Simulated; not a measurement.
# Fe in Mo(100), 2x2: scattering by a point defect, part 2 of 3

Aim: the resistance that Fe in Mo(100), 2x2 adds to the host.

unnamed code; plane-wave DFT, PBE, PAW files, collinear spin; ballistic transport by layer matching (Landauer), zero bias; PAW set soft_1 (the session's first sound run).

So far: Set-up; Transmission at ideal sites.

## 2. Transmission at ideal sites (continued)

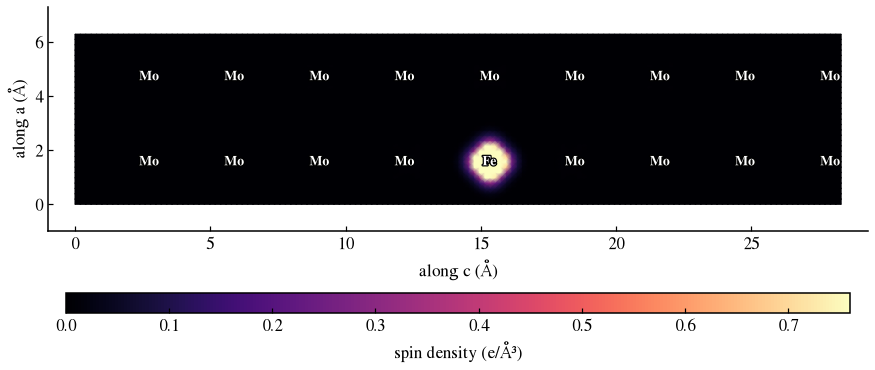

Spin density in the ca plane at fractional y = 0.250, with atoms of Mo and Fe within 0.2 Å of it.

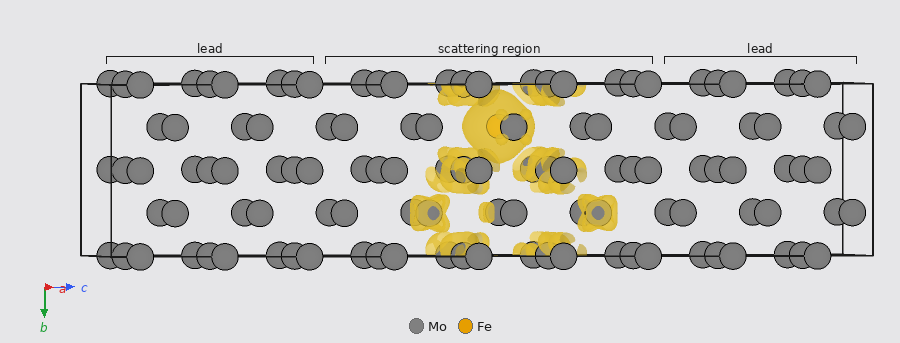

Surface of spin density = 0.0089 e/Å³, which holds about 70 % of the integral of its size.

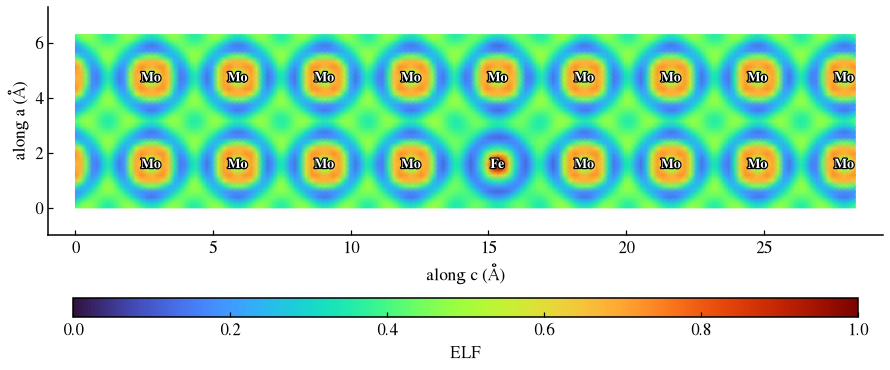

ELF in the ca plane at fractional y = 0.250, with atoms of Mo and Fe within 0.2 Å of it. It is the smooth field of the valence electrons, not physical close to the nuclei.

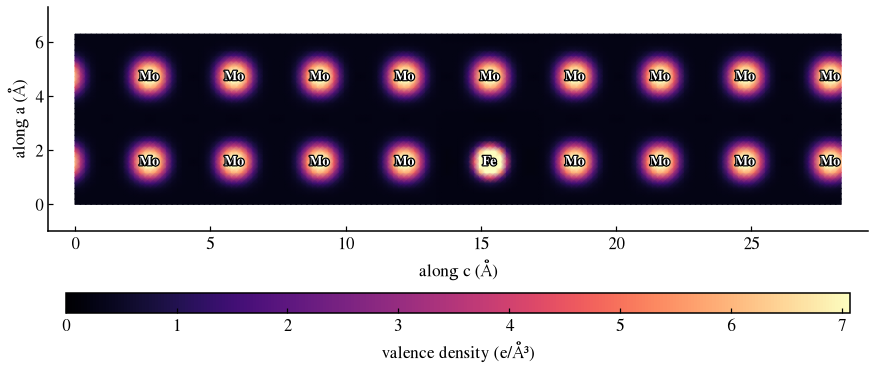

Valence density in the ca plane at fractional y = 0.250, with atoms of Mo and Fe within 0.2 Å of it. It is the smooth field of the valence electrons, not physical close to the nuclei.

Nearest the Fermi level spin up passes 4.68 of 6.59 channels of the lower lead and spin down 6.41 of 6.59.

## 3. Resistance at ideal sites

This step: plane-wave DFT, PBE, PAW files, collinear spin; ballistic transport by layer matching (Landauer), zero bias; area resistance of the defect plane and resistivity an atomic per cent; PAW set soft_1.

This step gave:

```
area resistance                                                                                 : 0.04837 fΩ m²
T over the leads' mean channel count                                                            : 0.8361
spin asymmetry γ                                                                                : -0.8511 (R down - R up) / (R down + R up)
resistivity per at.% scaled from this dense plane, with the factor 3/4 for isotropic scattering : 0.9221 µΩ cm
```

Averaged over the energies near the Fermi level, 83.6 % of the channels pass, which makes 0.0484 fΩ m².

By hand, with means over the energies near the Fermi level: RA per spin = A (h/e²)(1/T − ½[1/N₁ + 1/N₂]); spin up: 39.61×10⁻²⁰ m² × 25 813 Ω × (1/4.647 − ½[1/6.594 + 1/6.594]) = 0.650 fΩ m²; spin down: 39.61×10⁻²⁰ m² × 25 813 Ω × (1/6.379 − ½[1/6.594 + 1/6.594]) = 0.0523 fΩ m². The spins conduct in parallel, so 1/RA = 1/0.650 + 1/0.0523 and RA = 0.0484 fΩ m²; γ = (0.0523 − 0.650)/(0.0523 + 0.650) = -0.85.

## 4. Relaxing the neighbours

The neighbours of the defect are let go while the lead's layers stay on their sites, since a lead must repeat to 0.01 Å.

This step: plane-wave DFT, PBE, PAW files, collinear spin; relaxation with the lead's layers held; PAW set soft_1.

The input, input.yaml:

```yaml
crystal:
  lattice:
    - [6.294, 0.0, 0.0]
    - [0.0, 6.294, 0.0]
    - [0.0, 0.0, 28.323]
  atoms:
    - { symbol: Mo, position: [0.0, 0.0, 0.0277777778] }
    - { symbol: Mo, position: [0.0, 0.5, 0.0277777778] }
    - { symbol: Mo, position: [0.5, 0.0, 0.0277777778] }
    - { symbol: Mo, position: [0.5, 0.5, 0.0277777778] }
    - { symbol: Mo, position: [0.25, 0.25, 0.0833333333] }
    - { symbol: Mo, position: [0.25, 0.75, 0.0833333333] }
    - { symbol: Mo, position: [0.75, 0.25, 0.0833333333] }
    - { symbol: Mo, position: [0.75, 0.75, 0.0833333333] }
    - { symbol: Mo, position: [0.0, 0.0, 0.1388888889] }
    - { symbol: Mo, position: [0.0, 0.5, 0.1388888889] }
    - { symbol: Mo, position: [0.5, 0.0, 0.1388888889] }
    - { symbol: Mo, position: [0.5, 0.5, 0.1388888889] }
    - { symbol: Mo, position: [0.25, 0.25, 0.1944444444] }
    - { symbol: Mo, position: [0.25, 0.75, 0.1944444444] }
    - { symbol: Mo, position: [0.75, 0.25, 0.1944444444] }
    - { symbol: Mo, position: [0.75, 0.75, 0.1944444444] }
    - { symbol: Mo, position: [0.0, 0.0, 0.25] }
    - { symbol: Mo, position: [0.0, 0.5, 0.25] }
    - { symbol: Mo, position: [0.5, 0.0, 0.25] }
    - { symbol: Mo, position: [0.5, 0.5, 0.25] }
    - { symbol: Mo, position: [0.25, 0.25, 0.3055555556] }
    - { symbol: Mo, position: [0.25, 0.75, 0.3055555556] }
    - { symbol: Mo, position: [0.75, 0.25, 0.3055555556] }
    - { symbol: Mo, position: [0.75, 0.75, 0.3055555556] }
    - { symbol: Mo, position: [0.0, 0.0, 0.3611111111] }
    - { symbol: Mo, position: [0.0, 0.5, 0.3611111111] }
    - { symbol: Mo, position: [0.5, 0.0, 0.3611111111] }
    - { symbol: Mo, position: [0.5, 0.5, 0.3611111111] }
    - { symbol: Mo, position: [0.25, 0.25, 0.4166666667] }
    - { symbol: Mo, position: [0.25, 0.75, 0.4166666667] }
    - { symbol: Mo, position: [0.75, 0.25, 0.4166666667] }
    - { symbol: Mo, position: [0.75, 0.75, 0.4166666667] }
    - { symbol: Mo, position: [0.0, 0.0, 0.4722222222] }
    - { symbol: Mo, position: [0.0, 0.5, 0.4722222222] }
    - { symbol: Mo, position: [0.5, 0.0, 0.4722222222] }
    - { symbol: Mo, position: [0.5, 0.5, 0.4722222222] }
    - { symbol: Fe, position: [0.25, 0.25, 0.5277777778], spin: 3.0 }
    - { symbol: Mo, position: [0.25, 0.75, 0.5277777778] }
    - { symbol: Mo, position: [0.75, 0.25, 0.5277777778] }
    - { symbol: Mo, position: [0.75, 0.75, 0.5277777778] }
    - { symbol: Mo, position: [0.0, 0.0, 0.5833333333] }
    - { symbol: Mo, position: [0.0, 0.5, 0.5833333333] }
    - { symbol: Mo, position: [0.5, 0.0, 0.5833333333] }
    - { symbol: Mo, position: [0.5, 0.5, 0.5833333333] }
    - { symbol: Mo, position: [0.25, 0.25, 0.6388888889] }
    - { symbol: Mo, position: [0.25, 0.75, 0.6388888889] }
    - { symbol: Mo, position: [0.75, 0.25, 0.6388888889] }
    - { symbol: Mo, position: [0.75, 0.75, 0.6388888889] }
    - { symbol: Mo, position: [0.0, 0.0, 0.6944444444] }
    - { symbol: Mo, position: [0.0, 0.5, 0.6944444444] }
    - { symbol: Mo, position: [0.5, 0.0, 0.6944444444] }
    - { symbol: Mo, position: [0.5, 0.5, 0.6944444444] }
    - { symbol: Mo, position: [0.25, 0.25, 0.75] }
    - { symbol: Mo, position: [0.25, 0.75, 0.75] }
    - { symbol: Mo, position: [0.75, 0.25, 0.75] }
    - { symbol: Mo, position: [0.75, 0.75, 0.75] }
    - { symbol: Mo, position: [0.0, 0.0, 0.8055555556] }
    - { symbol: Mo, position: [0.0, 0.5, 0.8055555556] }
    - { symbol: Mo, position: [0.5, 0.0, 0.8055555556] }
    - { symbol: Mo, position: [0.5, 0.5, 0.8055555556] }
    - { symbol: Mo, position: [0.25, 0.25, 0.8611111111] }
    - { symbol: Mo, position: [0.25, 0.75, 0.8611111111] }
    - { symbol: Mo, position: [0.75, 0.25, 0.8611111111] }
    - { symbol: Mo, position: [0.75, 0.75, 0.8611111111] }
    - { symbol: Mo, position: [0.0, 0.0, 0.9166666667] }
    - { symbol: Mo, position: [0.0, 0.5, 0.9166666667] }
    - { symbol: Mo, position: [0.5, 0.0, 0.9166666667] }
    - { symbol: Mo, position: [0.5, 0.5, 0.9166666667] }
    - { symbol: Mo, position: [0.25, 0.25, 0.9722222222] }
    - { symbol: Mo, position: [0.25, 0.75, 0.9722222222] }
    - { symbol: Mo, position: [0.75, 0.25, 0.9722222222] }
    - { symbol: Mo, position: [0.75, 0.75, 0.9722222222] }
magnetization:
  spin_polarized: true
kpoints:
  mp_grid: { grid: [4, 4, 1] }
hamiltonian:
  xc: pbe
  pseudopotentials: { kind: paw, paw: { folder: soft_1 } }
scf:
  occupations: { method: fermi_dirac, width: 0.1 }
relax:
  f_tol: 0.03
  max_steps: 40
  constraints:
    - { sites: [0, 1, 2, 3, 4, 5, 6, 7, 8, 9, 10, 11, 12, 13, 14, 15, 16, 17, 18, 19, 52, 53, 54, 55, 56, 57, 58, 59, 60, 61, 62, 63, 64, 65, 66, 67, 68, 69, 70, 71] }
```

Command:

```
dft run input.yaml --threads 4 --pin off --max-ram 15360MiB --backend cpu --events-out ev --progress --plain --runs-dir out
```

Numbers of over 12 decimals in the logs are rounded to 6 here.

The program printed:

```text
Warning: crystal.symmetry: narrowed to the stabiliser of the relax constraints — unitary ops 16 → 8; lowered at sites 20, 21, 22, 23, 52, 53, 54, 55 (the operations that carried what is held of a site onto what its image site leaves free; the constrained walk keeps no symmetry that its constraints do not admit)
[...]
Crystal: 72 atoms, lattice volume = 1122.000 Å³
Basis set: ecut = 420 eV, 21955 PW (Γ), exchange–correlation on 90×90×384 points (8 copies of the dense FFT grid, shifted against one another)
Bands: 608, of which v1, the nominal top of the filled ones, is band 505 counted from 1 (504 counted from 0)
Symmetry: 8 space group operations
k-points: 6 of 16
[...]
Starting moments: Σ|m| = 3 μB on 1 of 72 sites
[...]
SCF iter   1: F=—  HF=-356403.826112 eV  |F-HF|=—  |Δ(HF+E_count)|=         —  Δρ=5.31e-2 (↑5.28e-2 ↓5.31e-2)  dr2=1.27e2  dr2_m=4.91e-2  M=2.888 μB ∫|m|=3.530 μB  β_m=0.30  ethr=3.10e-3  ⟨swp⟩=4.7  Hψ=22776  notcnv=0
[...]
SCF iter  12: F=-356360.269366 eV  HF=-356360.269370 eV  |F-HF|=3.61e-6  |Δ(HF+E_count)|=   6.57e-6  Δρ=6.21e-6 (↑6.21e-6 ↓5.52e-6)  dr2=4.27e-6  dr2_m=1.46e-7  M=2.351 μB ∫|m|=3.667 μB  ethr=2.23e-9  ⟨swp⟩=1.8  Hψ=18981  notcnv=0
SCF 1 converged in 12 iterations: F = -356360.269366 eV  dr2 = 4.27e-6
[...]
relax step   1: F+E_penalty+E_count = -356360.26936599 eV  Δ(F+E_penalty+E_count) = +0.000e0 eV  max|allowed force component| = 3.938e-1 eV/Å  Δτ_max = 0.0000 Å  (12 SCF iters, dr2 threshold 2.25e-5 eV, accepted)
[...]
Starting moments: Σ|m| = 3 μB on 1 of 72 sites; this step starts from the density that it was given
[...]
iter 1 solved again at ethr=2.42e-4 eV; its pass at ethr=3.10e-3 eV (dr2=2.45e0 eV) is discarded
[...]
SCF iter  14: F=-356360.189460 eV  HF=-356360.189460 eV  |F-HF|=1.99e-7  |Δ(HF+E_count)|=   3.27e-7  Δρ=1.49e-6 (↑1.48e-6 ↓1.49e-6)  dr2=2.18e-7  dr2_m=9.44e-10  M=2.221 μB ∫|m|=3.487 μB  ethr=3.01e-10  ⟨swp⟩=1.0  Hψ=16830  notcnv=0
SCF 2 converged in 14 iterations: F = -356360.189460 eV  dr2 = 2.18e-7
[...]
relax step   2: F+E_penalty+E_count = -356360.18945971 eV  Δ(F+E_penalty+E_count) = +7.991e-2 eV  max|allowed force component| = 4.704e-1 eV/Å  Δτ_max = 0.1058 Å  (14 SCF iters, dr2 threshold 9.69e-6 eV, rejected (line search))
SCF iter   1: F=—  HF=-356360.333036 eV  |F-HF|=—  |Δ(HF+E_count)|=         —  Δρ=2.32e-3 (↑2.32e-3 ↓2.27e-3)  dr2=1.53e0  dr2_m=6.46e-4  M=2.203 μB ∫|m|=3.488 μB  β_m=0.30  ethr=1.22e-3  ⟨swp⟩=5.6  Hψ=13945  notcnv=0  defer=1
[...]
SCF iter  16: F=-356360.293846 eV  HF=-356360.293846 eV  |F-HF|=8.85e-9  |Δ(HF+E_count)|=   1.98e-9  Δρ=3.43e-7 (↑2.75e-7 ↓3.43e-7)  dr2=9.55e-9  dr2_m=1.15e-10  M=2.311 μB ∫|m|=3.610 μB  ethr=1.00e-12  ⟨swp⟩=1.0  Hψ=20907  notcnv=0
SCF 3 converged in 16 iterations: F = -356360.293846 eV  dr2 = 9.55e-9
relax step   3: F+E_penalty+E_count = -356360.29384621 eV  Δ(F+E_penalty+E_count) = -2.448e-2 eV  max|allowed force component| = 5.272e-2 eV/Å  Δτ_max = 0.0397 Å  (16 SCF iters, accepted)
SCF iter   1: F=—  HF=-356360.293967 eV  |F-HF|=—  |Δ(HF+E_count)|=         —  Δρ=8.53e-5 (↑8.53e-5 ↓8.40e-5)  dr2=8.32e-4  dr2_m=1.12e-6  M=2.310 μB ∫|m|=3.609 μB  β_m=0.65  ethr=2.25e-6  ⟨swp⟩=4.3  Hψ=10941  notcnv=0
[...]
SCF iter  13: F=-356360.294453 eV  HF=-356360.294453 eV  |F-HF|=1.80e-8  |Δ(HF+E_count)|=   2.44e-9  Δρ=6.58e-7 (↑2.65e-7 ↓6.58e-7)  dr2=1.86e-8  dr2_m=4.06e-10  M=2.311 μB ∫|m|=3.611 μB  ethr=1.00e-12  ⟨swp⟩=2.0  Hψ=13421  notcnv=0
SCF 4 converged in 13 iterations: F = -356360.294453 eV  dr2 = 1.86e-8
relax step   4: F+E_penalty+E_count = -356360.29445292 eV  Δ(F+E_penalty+E_count) = -6.067e-4 eV  max|allowed force component| = 2.422e-2 eV/Å  Δτ_max = 0.0025 Å  (13 SCF iters, accepted)
SCF converged after 13 iterations
Magnetization: 2.3115 μB (506.1557 up, 503.8443 down)
Absolute magnetization: 3.6485 μB (∫|ρ↑−ρ↓|, with the PAW one-centre terms)
[...]
Per-site moments (μB) at R_I (Å): [(-0.00803636, 1.124220), (-0.00803636, 1.124220), (-0.00803636, 1.124220), (-0.00803636, 1.124220), (0.00311731, 1.124220), (0.00356654, 1.124220), (0.00356654, 1.124220), (0.00203059, 1.124220), (-0.00811361, 1.124220), (-0.00811361, 1.124220), (-0.00811361, 1.124220), (-0.00811361, 1.124220), (0.00479616, 1.124220), (0.00373387, 1.124220), (0.00373387, 1.124220), (0.00477977, 1.12 [...]
Free energy (F): -356360.294453 eV
[...]
Internal energy: -356358.636278 eV  (E = F + TS)
E sigma→0 (E₀):  -356359.465365 eV
Entropy (-TS):   -1.658175 eV (-23.030 meV/atom)
Fermi energy:    20.988991 eV
[...]
--- Forces (eV/Å), atoms counted from 1 ---
  atom   1  Mo     0.00379059     0.00379059    -0.00243929
  atom   2  Mo     0.00379059    -0.00379059    -0.00243929
  atom   3  Mo    -0.00379059     0.00379059    -0.00243929
  atom   4  Mo    -0.00379059    -0.00379059    -0.00243929
  atom   5  Mo     0.00000000     0.00000000     0.00523865
  atom   6  Mo    -0.00000000    -0.00000000    -0.00373699
  atom   7  Mo    -0.00000000     0.00000000    -0.00373699
  atom   8  Mo     0.00000000     0.00000000     0.01906054
  atom   9  Mo     0.00268080     0.00268080    -0.00229529
  atom  10  Mo     0.00268080    -0.00268080    -0.00229529
  atom  11  Mo    -0.00268080     0.00268080    -0.00229529
  atom  12  Mo    -0.00268080    -0.00268080    -0.00229529
  atom  13  Mo     0.00000000     0.00000000     0.04361232
  atom  14  Mo     0.00000000     0.00000000     0.02323983
  atom  15  Mo     0.00000000     0.00000000     0.02323983
  atom  16  Mo     0.00000000    -0.00000000     0.03875047
  atom  17  Mo     0.00199952     0.00199952     0.06909605
  atom  18  Mo     0.00199952    -0.00199952     0.06909605
  atom  19  Mo    -0.00199952     0.00199952     0.06909605
  atom  20  Mo    -0.00199952    -0.00199952     0.06909605
  atom  21  Mo     0.00000000    -0.00000000     0.02006134
  atom  22  Mo     0.00000000     0.00000000     0.00190887
  atom  23  Mo     0.00000000     0.00000000     0.00190887
  atom  24  Mo    -0.00000000    -0.00000000    -0.00450374
  atom  25  Mo    -0.00174126    -0.00174126    -0.00650484
  atom  26  Mo    -0.00174126     0.00174126    -0.00650484
  atom  27  Mo     0.00174126    -0.00174126    -0.00650484
  atom  28  Mo     0.00174126     0.00174126    -0.00650484
  atom  29  Mo     0.00000000     0.00000000     0.02422375
  atom  30  Mo    -0.00000000     0.00000000    -0.00464977
  atom  31  Mo    -0.00000000     0.00000000    -0.00464977
  atom  32  Mo    -0.00000000     0.00000000    -0.01780775
  atom  33  Mo     0.00224549     0.00224549    -0.00792018
  atom  34  Mo     0.00224549    -0.00224549    -0.00792018
  atom  35  Mo    -0.00224549     0.00224549    -0.00792018
  atom  36  Mo    -0.00224549    -0.00224549    -0.00792018
  atom  37  Fe     0.00000000     0.00000000     0.00258169
  atom  38  Mo     0.00000000     0.00000000     0.00051260
  atom  39  Mo     0.00000000     0.00000000     0.00051260
  atom  40  Mo     0.00000000    -0.00000000     0.00182410
[...]
atom  61  Mo     0.00000000     0.00000000     0.00763531
  atom  62  Mo     0.00000000    -0.00000000     0.00547099
  atom  63  Mo     0.00000000    -0.00000000     0.00547099
  atom  64  Mo    -0.00000000    -0.00000000    -0.00788714
  atom  65  Mo     0.00264698     0.00264698    -0.00006246
  atom  66  Mo     0.00264698    -0.00264698    -0.00006246
  atom  67  Mo    -0.00264698     0.00264698    -0.00006246
  atom  68  Mo    -0.00264698    -0.00264698    -0.00006246
  atom  69  Mo     0.00000000    -0.00000000     0.00045857
  atom  70  Mo     0.00000000     0.00000000     0.00610121
  atom  71  Mo     0.00000000     0.00000000     0.00610121
  atom  72  Mo    -0.00000000     0.00000000    -0.01306042
  max |Σ_I F_I| component: 1.49e-7 eV/Å
--- Relaxed structure (4 steps of the walk, 3 accepted, 0 SCFs on fresh bases) ---
  F+E_penalty+E_count = -356360.29445292 eV   max|allowed force component| = 2.422e-2 eV/Å
  atoms:
    - { symbol: Mo, position: [0.0, 0.0, 0.027778] }
    - { symbol: Mo, position: [0.0, 0.5, 0.027778] }
    - { symbol: Mo, position: [0.5, 0.0, 0.027778] }
    - { symbol: Mo, position: [0.5, 0.5, 0.027778] }
    - { symbol: Mo, position: [0.25, 0.25, 0.083333] }
    - { symbol: Mo, position: [0.25, 0.75, 0.083333] }
    - { symbol: Mo, position: [0.75, 0.25, 0.083333] }
    - { symbol: Mo, position: [0.75, 0.75, 0.083333] }
    - { symbol: Mo, position: [0.0, 0.0, 0.138889] }
    - { symbol: Mo, position: [0.0, 0.5, 0.138889] }
    - { symbol: Mo, position: [0.5, 0.0, 0.138889] }
    - { symbol: Mo, position: [0.5, 0.5, 0.138889] }
    - { symbol: Mo, position: [0.25, 0.25, 0.194444] }
    - { symbol: Mo, position: [0.25, 0.75, 0.194444] }
    - { symbol: Mo, position: [0.75, 0.25, 0.194444] }
    - { symbol: Mo, position: [0.75, 0.75, 0.194444] }
    - { symbol: Mo, position: [0.0, 0.0, 0.250000] }
    - { symbol: Mo, position: [0.0, 0.5, 0.250000] }
    - { symbol: Mo, position: [0.5, 0.0, 0.250000] }
    - { symbol: Mo, position: [0.5, 0.5, 0.250000] }
    - { symbol: Mo, position: [0.25, 0.25, 0.306107] }
    - { symbol: Mo, position: [0.25, 0.75, 0.305777] }
    - { symbol: Mo, position: [0.75, 0.25, 0.305777] }
    - { symbol: Mo, position: [0.75, 0.75, 0.305830] }
    - { symbol: Mo, position: [3.765800348944672e-5, 3.765800348944635e-5, 0.361565] }
    - { symbol: Mo, position: [3.765800348944675e-5, 0.499962, 0.361565] }
    - { symbol: Mo, position: [0.499962, 3.765800348944635e-5, 0.361565] }
    - { symbol: Mo, position: [0.499962, 0.499962, 0.361565] }
    - { symbol: Mo, position: [0.25, 0.25, 0.418150] }
    - { symbol: Mo, position: [0.25, 0.75, 0.417223] }
    - { symbol: Mo, position: [0.75, 0.25, 0.417223] }
    - { symbol: Mo, position: [0.75, 0.75, 0.416898] }
    - { symbol: Mo, position: [0.000507275, 0.000507275, 0.472750] }
    - { symbol: Mo, position: [0.000507275, 0.499493, 0.472750] }
    - { symbol: Mo, position: [0.499493, 0.000507275, 0.472750] }
    - { symbol: Mo, position: [0.499493, 0.499493, 0.472750] }
    - { symbol: Fe, position: [0.25, 0.25, 0.527895] }
    - { symbol: Mo, position: [0.25, 0.75, 0.527892] }
    - { symbol: Mo, position: [0.75, 0.25, 0.527892] }
    - { symbol: Mo, position: [0.75, 0.75, 0.527904] }
    - { symbol: Mo, position: [0.000520816, 0.000520816, 0.583030] }
[...]
- { symbol: Mo, position: [0.25, 0.25, 0.861111] }
    - { symbol: Mo, position: [0.25, 0.75, 0.861111] }
    - { symbol: Mo, position: [0.75, 0.25, 0.861111] }
    - { symbol: Mo, position: [0.75, 0.75, 0.861111] }
    - { symbol: Mo, position: [0.0, 0.0, 0.916667] }
    - { symbol: Mo, position: [0.0, 0.5, 0.916667] }
    - { symbol: Mo, position: [0.5, 0.0, 0.916667] }
    - { symbol: Mo, position: [0.5, 0.5, 0.916667] }
    - { symbol: Mo, position: [0.25, 0.25, 0.972222] }
    - { symbol: Mo, position: [0.25, 0.75, 0.972222] }
    - { symbol: Mo, position: [0.75, 0.25, 0.972222] }
    - { symbol: Mo, position: [0.75, 0.75, 0.972222] }
```

Run time: 51 min. Hardware: 4 threads of Arm Neoverse V1, shared host; peak memory 8.7 GiB; 3.3 h of CPU time.

(Continued in part 3 of 3.)

[Logs are printed without paths, hosts, clocks, repeated set-up lines and the standing remarks that a program may print on its own settings, such as how far it seeks lower states.]

[Hosts, paths, dates, database ids (printed as entryN), source tags and the programs' standing remarks are cut or masked in the printed files.]
